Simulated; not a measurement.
Consider TiO$_{2}$.

Input

```
crystal:
  lattice:
    - [3.3885465793, 0.0, 0.0]
    - [0.0, 3.3885465793, 0.0]
    - [0.0, 0.0, 5.3415777825]
  atoms:
    - { symbol: Ti, position: [0.5, 0.5, 0.5] }
    - { symbol: Ti, position: [0.0, 0.0, 0.0] }
    - { symbol: O, position: [0.0, 0.5, 0.6568216089] }
    - { symbol: O, position: [0.5, 0.0, 0.8431783911] }
    - { symbol: O, position: [0.5, 0.0, 0.3431783911] }
    - { symbol: O, position: [0.0, 0.5, 0.1568216089] }
kpoints:
  mp_grid: { grid: [8, 8, 4] }
hamiltonian:
  xc: pbesol
scf:
  occupations: { method: fermi_dirac, width: 0.02 }
relax:
  f_tol: 0.005
  cell: {}
output:
  write_density: true
  write_potential: true
  elf: true
  volumetric_format: npy
```

Command:

```sh
dft run input.yaml --threads 2 --pin off --max-ram 20275MiB --backend cpu --events-out ev --progress --plain --runs-dir out
```

Below, planes, directions and counts refer to the conventional cell (a = 3.36 Å, b = 3.36 Å, c = 5.13 Å, α = 90.00°, β = 90.00°, γ = 90.00°).

The fields are those of the relaxed geometry.

Space group P4₂/nmc; a cell that goes back to a database of computed crystals (as listed there, or changed since), not necessarily the ambient phase; started from the tetragonal host prototype, which need not be the ambient phase; computed without spin polarisation.

The calculation used an electronic-structure code, DFT, PBEsol, plane waves, PAW.

What can the converged valence pseudo-density and electron localisation function tell about the bonding?

Answer. Ti–O (1.89 Å): the density is about 0.87 e/Å³ at the midpoint; the ELF peaks at about 0.85 in the valence shell of O, 0.6 Å from its nucleus, and is about 0.25 at the midpoint; no localised pair shows between them.

Does the calculation give a band gap?

Answer. It is gapped, with a Kohn–Sham gap of 2.5 eV on the k-point mesh (the band edges may lie off the mesh, which would make the gap smaller).

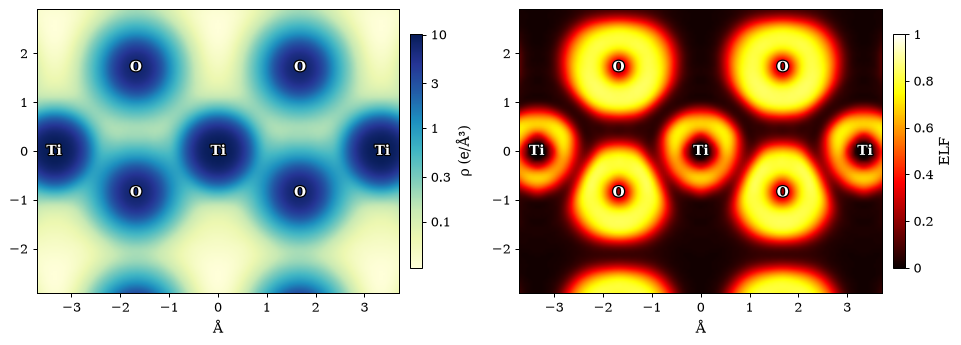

Computed valence pseudo-density and electron localisation function on the (100) plane of the conventional cell, in this order. 

Core electrons are frozen (PAW), and the valence fields are smoothed inside the atomic spheres.

Timing: the PBEsol relaxation behind this (6 atoms in its input) took 16 s (wall time) on 2 threads of AMD EPYC 7R13 (Zen 3), with a peak memory of 0.61 GiB. The machine was shared, so the time is rough. The program was a development build.
